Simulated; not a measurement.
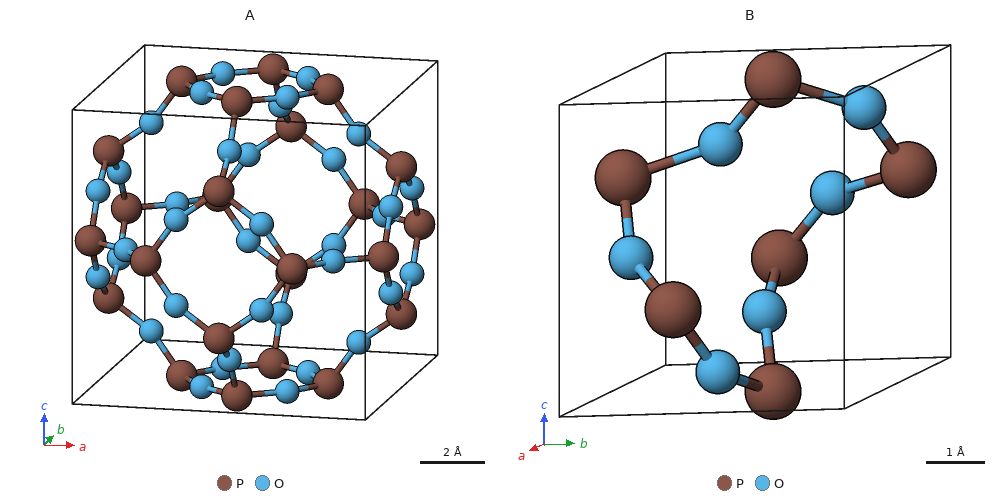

Two structures of PO$_{2}$, each relaxed to rest (conventional cells in solid outline, small ones repeated, not to one scale). Method: DFT PBE, scalar-relativistic, plane waves, PAW, without spin polarisation.

### State the structure in each panel.

A: 36 atoms a cell on a body-centred cubic lattice, Im-3m. B: 9 atoms a cell on a primitive hexagonal lattice, P3_221.

### Which is the more stable form at this level of theory?

B is lower, by 133 meV/atom at this level of theory (energies at zero smearing). Volumes: A 24.1, B 13.5 Å³/atom.

One or both may be structure types tried for this composition rather than known phases.

Cost: of two timed runs behind this (PBE cell relaxation), the shorter needed 2.3 min of wall time and the longer 5.5 min, on one thread of Arm Neoverse V2 or Intel Xeon at 2.5 GHz (Skylake/Cascade Lake). Shared hosts; development build.
